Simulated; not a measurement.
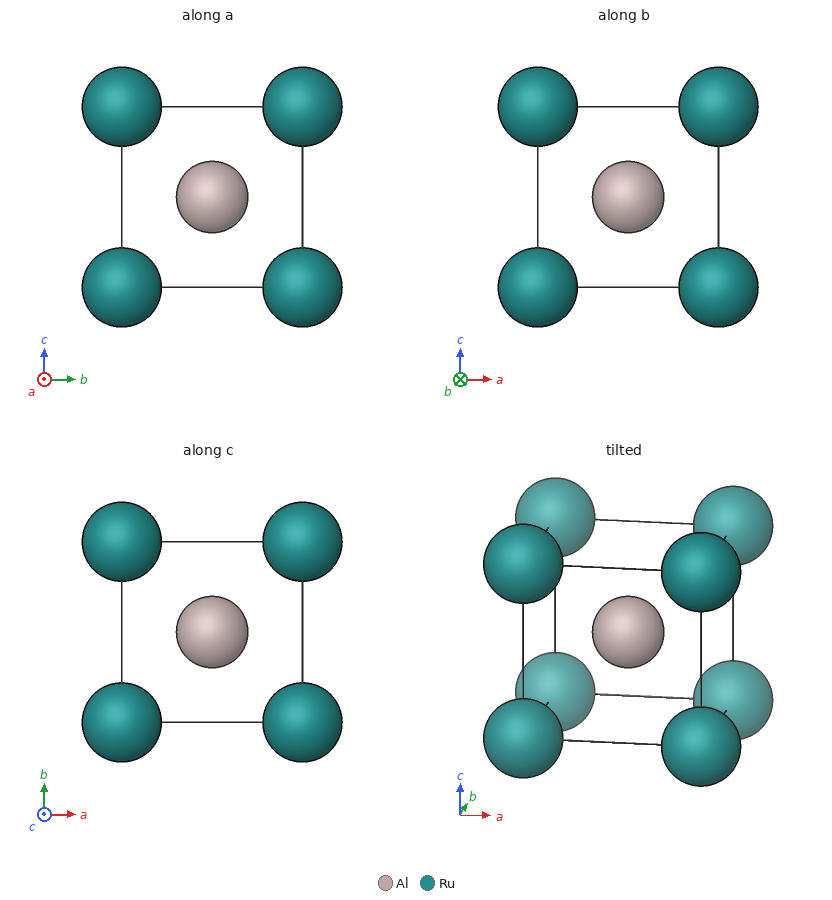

Structure drawing (spheres-only), viewed along the a axis, along the b axis, along the c axis and slightly off an axis. The wireframe shows the conventional unit cell.

Lattice parameters: a = 3.0059 Å, b = 3.0059 Å, c = 3.0059 Å, α = 90.000°, β = 90.000°, γ = 90.000°.

> From the views, write a CIF in P1 with every atom of the cell.

```cif
data_structure
_symmetry_space_group_name_H-M 'P 1'
_symmetry_Int_Tables_number 1
_cell_length_a 3.0059
_cell_length_b 3.0059
_cell_length_c 3.0059
_cell_angle_alpha 90.000
_cell_angle_beta 90.000
_cell_angle_gamma 90.000
_cell_volume 27.16
loop_
_atom_site_label
_atom_site_type_symbol
_atom_site_fract_x
_atom_site_fract_y
_atom_site_fract_z
_atom_site_occupancy
Al1 Al 0.5000 0.5000 0.5000 1
Ru1 Ru 0.0000 0.0000 0.0000 1
```

Origin of the cell: a structure type filled with these elements by a generator (whether the compound takes this form wasn't checked). It is drawn as it came out of a relaxation with DFT PBE, scalar-relativistic, plane waves, PAW.

Timing: the PBE cell relaxation behind this (2 atoms in its input) took 24 s on one thread of Arm Neoverse V1, with a peak memory of 0.37 GiB. Launch command: `dft run input.yaml --threads 1 --pin off --max-ram 2048MiB --backend cpu --events-out ev --progress --plain --runs-dir out`. The host was shared, so the time is rough. The program was a development build.
